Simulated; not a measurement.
# Geometry relaxation, with input and output: Mn (part 1 of 2)

Mn (3 atoms in the cell), computed with DFT, PBEsol, plane waves (420 eV) with PAW, scalar-relativistic, no spin polarisation.

The structure was built on a prototype by a generator; it need not be a known phase.

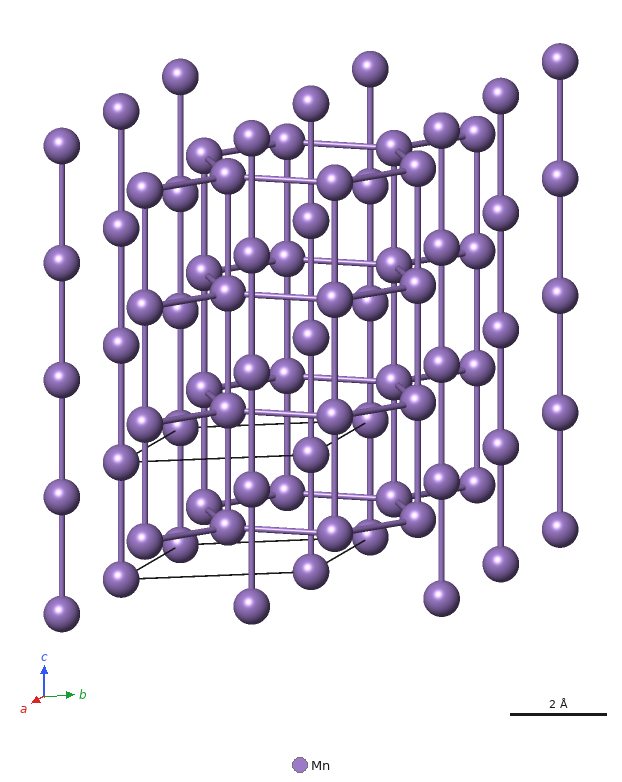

**Figure 1.** The starting structure (ball-and-stick view of the cell of the calculation, repeated 2 × 2 × 4, seen slightly off an axis).

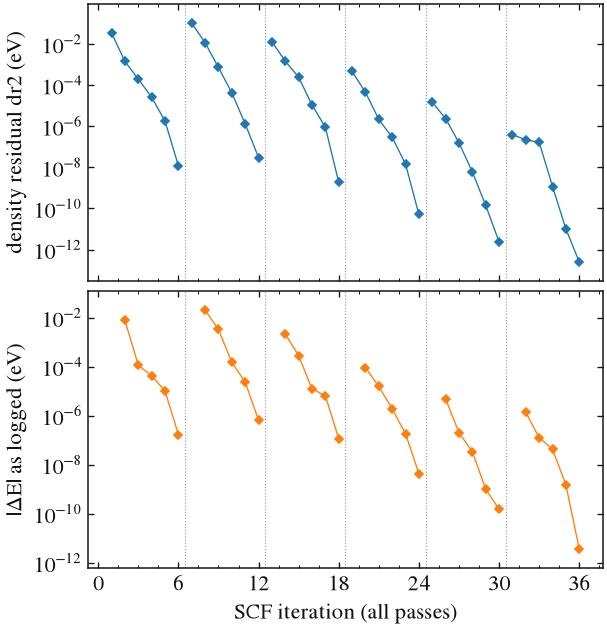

**Figure 2.** Convergence of the self-consistent field: density residual dr2 and size of the energy change against the SCF iteration. The dotted lines part the SCF passes of the relaxation: geometry steps, rejected trials and re-solves on a re-selected basis. The 6 passes take 6 iterations each, 36 in all.

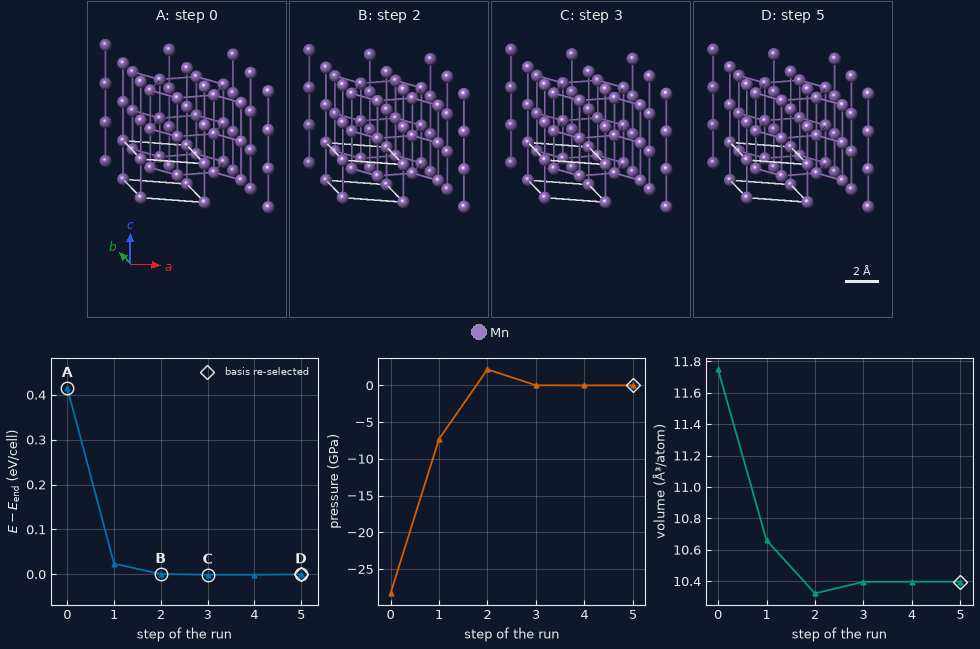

**Figure 3.** Frames of the relaxation (ball-and-stick view of the cell of the calculation, repeated 2 × 2 × 3, seen slightly off an axis) above the curves, on which the letters mark them (the first geometry is step 0 here and step 1 in the log).

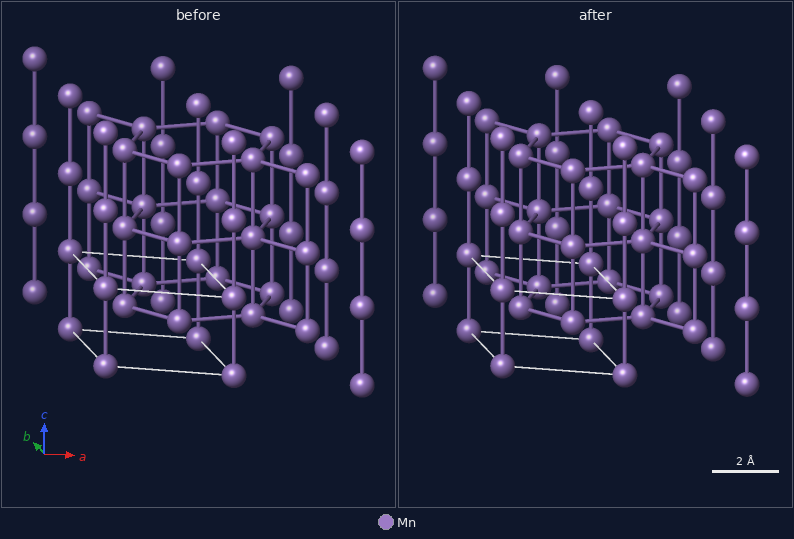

**Figure 4.** Before (left) and after (right) the relaxation, at one scale (ball-and-stick view of the cell of the calculation, repeated 2 × 2 × 3, seen slightly off an axis). Over 4 geometry steps the energy falls by 0.416 eV per cell of the calculation. All forces vanish by symmetry, so only the cell relaxes. Pressure: −28.30 GPa at the start and 0.00 GPa at the end. No atom moves by more than 0.005 Å relative to the cell. The drawn cell changes as follows: a = b 4.049 → 3.857 Å (−4.7 %), c 2.482 → 2.421 Å (−2.5 %); the volume changes by −11.5 %. Among the contacts that change: Mn2–Mn3 2.338 → 2.227 Å, Mn1–Mn1 2.482 → 2.421 Å. The space group stays P6/mmm (No. 191). A last SCF at the same geometry on a re-selected plane-wave basis shifts the energy by +0.8 meV per cell of the calculation. (Atoms are counted from 1 in the order of the input.)

These pictures come from the run below.

### Input
```yaml
crystal:
  lattice:
    - [4.0493320461, 0.0, 0.0]
    - [-2.024666023, 3.5068244202, 0.0]
    - [0.0, 0.0, 2.4822405442]
  atoms:
    - { symbol: Mn, position: [0.0, 0.0, 0.0] }
    - { symbol: Mn, position: [0.3333333333, 0.6666666667, 0.5] }
    - { symbol: Mn, position: [0.6666666667, 0.3333333333, 0.5] }
hamiltonian:
  xc: pbesol
  pseudopotentials:
    kind: paw
    paw:
      Mn: "pseudopotentials/Mn.paw"
basis:
  ecutwfc: 420
  fft_grid_basis: typed
kpoints:
  mp_grid: { grid: [9, 9, 13], shift: [0, 0, 0] }
magnetization:
  spin_polarized: false
scf:
  occupations: { method: fermi_dirac, width: 0.1 }
relax:
  max_steps: 60
  f_tol: 0.01
  cell: {}
output:
  write_density: true
  write_potential: true
  elf: true
  volumetric_format: npy
```

### The program's output
```
Warning: [file] the record states the generating functional pbe (its physics header spells it `PBE`), which answers neither for hamiltonian.xc's functional nor for the pbesol family's — results may be inconsistent (PPs are generated against a specific XC)
Engine: dft, aarch64-unknown-linux-gnu
Pseudopotentials: kind: paw
Pseudopotential: Mn, paw, valence charge 15, recommended cutoff 420 eV (normal), [file]
Functional definition: PBEsol
  exchange = pbesol_x
  correlation = pbesol_c
Crystal: 3 atoms, lattice volume = 35.249 Å³
Basis set: ecut = 420 eV, 681 PW (Γ), exchange–correlation on 60×60×36 points (8 copies of the dense FFT grid, shifted against one another)
Bands: 27, of which v1, the nominal top of the filled ones, is band 23 counted from 1 (22 counted from 0)
Symmetry: 24 space group operations
Space group: P6/mmm (ITA 191), of the structure as read, at distance tolerance 3.3e-5 Å
k-points: 84 of 1053
Non-local potential: Mn, projectors of the file, l = 0: 3, l = 1: 2, l = 2: 3, l = 3: 1
PAW form: soft (Blöchl's): semilocal exchange-correlation on the pseudo side does not see the compensation charge
PAW frozen core: Mn, regenerated for the run's functional, and the local potential with it (the file was generated under x = pbe(κ = 0.804, μ = 0.2195149727645171), c = pbe(β = 0.06672455060314922))
PAW one-centre angular grid: Mn, 590 points (default); XC on 64 Gauss nodes
Initial density: superposition of atomic densities (neutral atoms: chi_scale 0, normalization atom), corrected by the library's trained network
Initial wavefunctions: pseudopotential atomic-orbital guess
Functional: x = pbesol(κ = 0.804, μ = 0.12345679012345678), c = pbesol(β = 0.046)
SCF iter   1: F=—  HF=-11605.810949 eV  |F-HF|=—  |Δ(HF+E_count)|=         —  Δρ=1.39e-2  dr2=3.46e-2  ethr=1.77e-3  ⟨swp⟩=3.3  Hψ=7028  notcnv=0
preconditioner: auto → none  [metal: Δε(μ)=0.010 eV  Ē_g=3.098 eV  σ=0.100 eV  W_gap=0.03  n_scr=8 (ndim 8)  ℏωp=28.7 eV  f_vac=0.000  D(μ)=4.13/eV (n_scr^D=56)  sad-step TF]
SCF iter   2: F=—  HF=-11605.803232 eV  |F-HF|=—  |Δ(HF+E_count)|=   7.72e-3  Δρ=3.74e-3  dr2=1.41e-3  ethr=7.70e-5  ⟨swp⟩=2.1  Hψ=4756  notcnv=0
SCF iter   3: F=—  HF=-11605.803117 eV  |F-HF|=—  |Δ(HF+E_count)|=   1.15e-4  Δρ=1.51e-3  dr2=1.97e-4  ethr=3.13e-6  ⟨swp⟩=2.2  Hψ=3361  notcnv=0
SCF iter   4: F=—  HF=-11605.803159 eV  |F-HF|=—  |Δ(HF+E_count)|=   4.21e-5  Δρ=3.12e-4  dr2=2.56e-5  ethr=4.38e-7  ⟨swp⟩=2.0  Hψ=3857  notcnv=0
SCF iter   5: F=—  HF=-11605.803169 eV  |F-HF|=—  |Δ(HF+E_count)|=   1.02e-5  Δρ=9.10e-5  dr2=1.78e-6  ethr=5.69e-8  ⟨swp⟩=2.5  Hψ=3289  notcnv=0
SCF iter   6: F=-11605.803169 eV  HF=-11605.803169 eV  |F-HF|=9.05e-9  |Δ(HF+E_count)|=   1.70e-7  Δρ=7.47e-6  dr2=1.20e-8  ethr=2.22e-10  ⟨swp⟩=7.1  Hψ=15898  notcnv=0
SCF 1 converged in 6 iterations: F = -11605.803169 eV  dr2 = 1.20e-8
  greatest PAW one-centre occupation: 1.000 electrons in one spin orbital (limit 2), on the Mn atom at site 0 (counted from 0), in its partial waves of l = 0
relax step   1: F+E_penalty+E_count = -11605.80316928 eV  Δ(F+E_penalty+E_count) = +0.000e0 eV  max|allowed force component| = 2.159e-16 eV/Å  Δτ_max = 0.0000 Å  P = -28.301 GPa  Ω = 35.249 Å³  (6 SCF iters, dr2 threshold 1.00e-7 eV, accepted)
Crystal: 3 atoms, lattice volume = 31.985 Å³
Basis set: ecut = 420 eV, 621 PW (Γ), exchange–correlation on 60×60×36 points (8 copies of the dense FFT grid, shifted against one another)
Initial density: handed on by an earlier stage of this run
Initial wavefunctions: those handed on with the density
iter 1 solved again at ethr=2.25e-4 eV; its pass at ethr=3.10e-3 eV (dr2=1.01e-1 eV) is discarded
SCF iter   1: F=—  HF=-11606.217640 eV  |F-HF|=—  |Δ(HF+E_count)|=         —  Δρ=2.07e-2  dr2=1.03e-1  ethr=2.25e-4  ⟨swp⟩=1.2  Hψ=11565  notcnv=0
preconditioner: auto → none  [metal: Δε(μ)=0.009 eV  Ē_g=3.516 eV  σ=0.100 eV  W_gap=0.02  n_scr=8 (ndim 8)  ℏωp=30.1 eV  f_vac=0.000  D(μ)=3.55/eV (n_scr^D=44)]
SCF iter   2: F=—  HF=-11606.197671 eV  |F-HF|=—  |Δ(HF+E_count)|=   2.00e-2  Δρ=8.11e-3  dr2=1.14e-2  ethr=2.25e-4  ⟨swp⟩=2.9  Hψ=4372  notcnv=0
SCF iter   3: F=—  HF=-11606.194382 eV  |F-HF|=—  |Δ(HF+E_count)|=   3.29e-3  Δρ=1.70e-3  dr2=7.19e-4  ethr=2.54e-5  ⟨swp⟩=2.7  Hψ=4424  notcnv=0
SCF iter   4: F=—  HF=-11606.194532 eV  |F-HF|=—  |Δ(HF+E_count)|=   1.50e-4  Δρ=4.94e-4  dr2=4.18e-5  ethr=1.60e-6  ⟨swp⟩=2.0  Hψ=4111  notcnv=0
SCF iter   5: F=—  HF=-11606.194555 eV  |F-HF|=—  |Δ(HF+E_count)|=   2.38e-5  Δρ=9.44e-5  dr2=1.30e-6  ethr=9.30e-8  ⟨swp⟩=2.0  Hψ=3362  notcnv=0
SCF iter   6: F=-11606.194555 eV  HF=-11606.194555 eV  |F-HF|=9.03e-9  |Δ(HF+E_count)|=   6.58e-7  Δρ=1.15e-5  dr2=2.97e-8  ethr=6.67e-10  ⟨swp⟩=8.8  Hψ=19145  notcnv=0
SCF 2 converged in 6 iterations: F = -11606.194555 eV  dr2 = 2.97e-8
relax step   2: F+E_penalty+E_count = -11606.19455475 eV  Δ(F+E_penalty+E_count) = -3.914e-1 eV  max|allowed force component| = 2.591e-16 eV/Å  Δτ_max = 0.0000 Å  P = -7.298 GPa  Ω = 31.985 Å³  energy of the carried Pulay correction = +7.476e-4 eV  (6 SCF iters, dr2 threshold 3.00e-7 eV, accepted)
Crystal: 3 atoms, lattice volume = 30.968 Å³
iter 1 solved again at ethr=2.78e-5 eV; its pass at ethr=3.10e-3 eV (dr2=1.25e-2 eV) is discarded
SCF iter   1: F=—  HF=-11606.220033 eV  |F-HF|=—  |Δ(HF+E_count)|=         —  Δρ=7.17e-3  dr2=1.27e-2  ethr=2.78e-5  ⟨swp⟩=1.7  Hψ=11584  notcnv=0
preconditioner: auto → none  [metal: Δε(μ)=0.009 eV  Ē_g=3.615 eV  σ=0.100 eV  W_gap=0.02  n_scr=8 (ndim 8)  ℏωp=30.6 eV  f_vac=0.000  D(μ)=3.31/eV (n_scr^D=44)]
SCF iter   2: F=—  HF=-11606.217883 eV  |F-HF|=—  |Δ(HF+E_count)|=   2.15e-3  Δρ=2.69e-3  dr2=1.46e-3  ethr=2.78e-5  ⟨swp⟩=2.0  Hψ=3469  notcnv=0
SCF iter   3: F=—  HF=-11606.217601 eV  |F-HF|=—  |Δ(HF+E_count)|=   2.82e-4  Δρ=9.12e-4  dr2=2.42e-4  ethr=3.23e-6  ⟨swp⟩=2.2  Hψ=3548  notcnv=0
SCF iter   4: F=—  HF=-11606.217613 eV  |F-HF|=—  |Δ(HF+E_count)|=   1.24e-5  Δρ=2.36e-4  dr2=1.08e-5  ethr=5.37e-7  ⟨swp⟩=2.0  Hψ=3335  notcnv=0
SCF iter   5: F=—  HF=-11606.217619 eV  |F-HF|=—  |Δ(HF+E_count)|=   6.50e-6  Δρ=7.88e-5  dr2=8.93e-7  ethr=2.41e-8  ⟨swp⟩=2.0  Hψ=3809  notcnv=0
SCF iter   6: F=-11606.217619 eV  HF=-11606.217619 eV  |F-HF|=1.50e-9  |Δ(HF+E_count)|=   1.16e-7  Δρ=3.59e-6  dr2=1.85e-9  ethr=6.67e-10  ⟨swp⟩=8.6  Hψ=16344  notcnv=0
SCF 3 converged in 6 iterations: F = -11606.217619 eV  dr2 = 1.85e-9
  Residual-converged pass: ⟨swp⟩=1.0  Hψ=2605  notcnv=0  max |occ|·‖R‖ = 7.0e-9 eV (tolerance 1.0e-8 eV)  dr2=1.85e-9  dr2_onsite=1.13e-9  max |Δocc| = 4.3e-10
relax step   3: F+E_penalty+E_count = -11606.21761936 eV  Δ(F+E_penalty+E_count) = -2.306e-2 eV  max|allowed force component| = 1.727e-16 eV/Å  Δτ_max = 0.0000 Å  P = +2.178 GPa  Ω = 30.968 Å³  energy of the carried Pulay correction = +1.001e-3 eV  (6 SCF iters, dr2 threshold 3.00e-7 eV, accepted)
Crystal: 3 atoms, lattice volume = 31.189 Å³
iter 1 solved again at ethr=9.54e-7 eV; its pass at ethr=3.10e-3 eV (dr2=4.29e-4 eV) is discarded
```

Timing: the PBEsol relaxation behind this (3 atoms in its input) needed 12 s (wall time) on 2 threads (processor not recorded). The program was a development build.
